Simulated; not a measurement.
NbH2

The calculation's input:

```
crystal:
  lattice:
    - [0.0, 2.2094208237, 2.2094208237]
    - [2.2094208237, 0.0, 2.2094208237]
    - [2.2094208237, 2.2094208237, 0.0]
  atoms:
    - { symbol: Nb, position: [0.0, 0.0, 0.0] }
    - { symbol: H, position: [0.25, 0.25, 0.25] }
    - { symbol: H, position: [0.75, 0.75, 0.75] }
basis:
  ecutwfc: 420
kpoints:
  mp_grid: { grid: [14, 14, 14] }
hamiltonian:
  xc: pbe
scf:
  occupations: { method: gaussian, width: 0.1 }
output:
  forces: true
  stress: true
  eigenvalues: true
  write_density: true
  write_potential: true
  elf: true
  volumetric_format: npy
```

Command:

```sh
dft run input.yaml --threads 1 --pin off --max-ram 2560MiB --backend cpu --events-out ev --progress --plain --runs-dir out
```

Below, planes, directions and counts refer to the conventional cell (a = 4.42 Å, b = 4.42 Å, c = 4.42 Å, α = 90.00°, β = 90.00°, γ = 90.00°).

Space group Fm-3m; a generated structure, not necessarily the stable one; changed on purpose from its base cell (volume × 0.91); computed pressure about 20 GPa in this cell; computed without spin polarisation.

These are results of DFT PBE, scalar-relativistic, plane waves, PAW, not measurements.

**What can the converged valence pseudo-density and electron localisation function tell about the bonding?**

Nb–H (1.91 Å): the density is about 0.79 e/Å³ at the midpoint; the ELF climbs to about 1 towards the hydrogen.

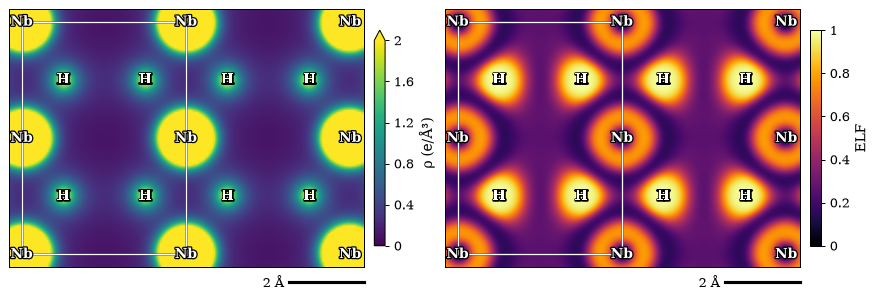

Computed valence pseudo-density and electron localisation function on the (101) plane of the conventional cell, in this order. 

Run time: the PBE single point behind this (3 atoms in its input) took 2.1 s of wall time on one thread of AMD EPYC 7R43 (Zen 3), with a peak memory of 0.37 GiB. The host was shared, and the program was a development build.
